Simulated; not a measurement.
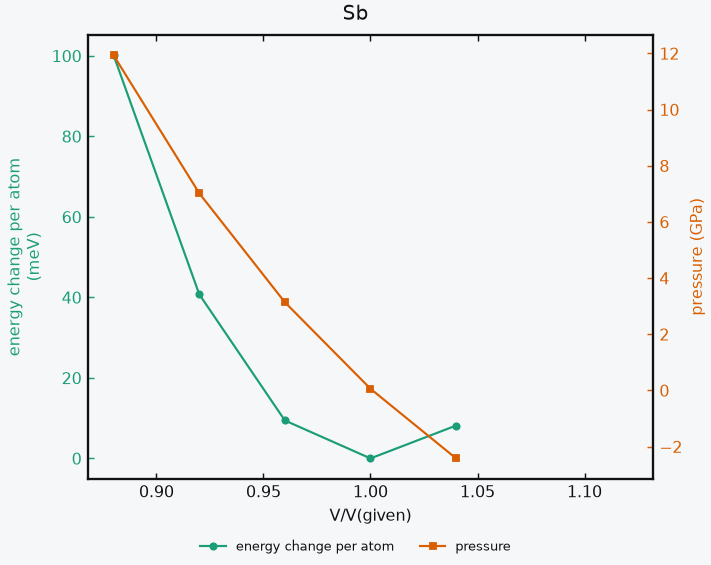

Plotted: energy change per atom and pressure against V/V(given) for Sb, space group Fm-3m (No. 225).

Structure:
```xyz
1
Lattice="0.0000 2.3425 2.3425 2.3425 0.0000 2.3425 2.3425 2.3425 0.0000" Properties=species:S:1:pos:R:3 pbc="T T T"
Sb    0.0000    0.0000    0.0000
```

Calculation: plane-wave DFT, scalar-relativistic PAW made under PBE with cores redone for the functional, no dispersion; the given relaxed cell is scaled uniformly, energy at zero smearing counts from the unscaled cell, pressure at the given Fermi-Dirac smearing is positive in compression. Level: LDA, no spin polarisation.

```tsv
setting	value
wave cutoff	420 eV
smearing width	0.1 eV
k mesh	13×13×13
```

V(given) is 25.71 Å³/atom.

The points at V/V(given) 1.08 and 1.12 are left out of the plot. What values does the calculation give there?

```
V/V(given)  energy change per atom (meV)  pressure (GPa)
      1.08                            31           -4.43
      1.12                            65           -6.04
```

Run times: 7 timed runs behind this took 0.72 to 1.5 s of wall time each (median 0.75 s), on 2 threads (processor not recorded). The program was a development build.
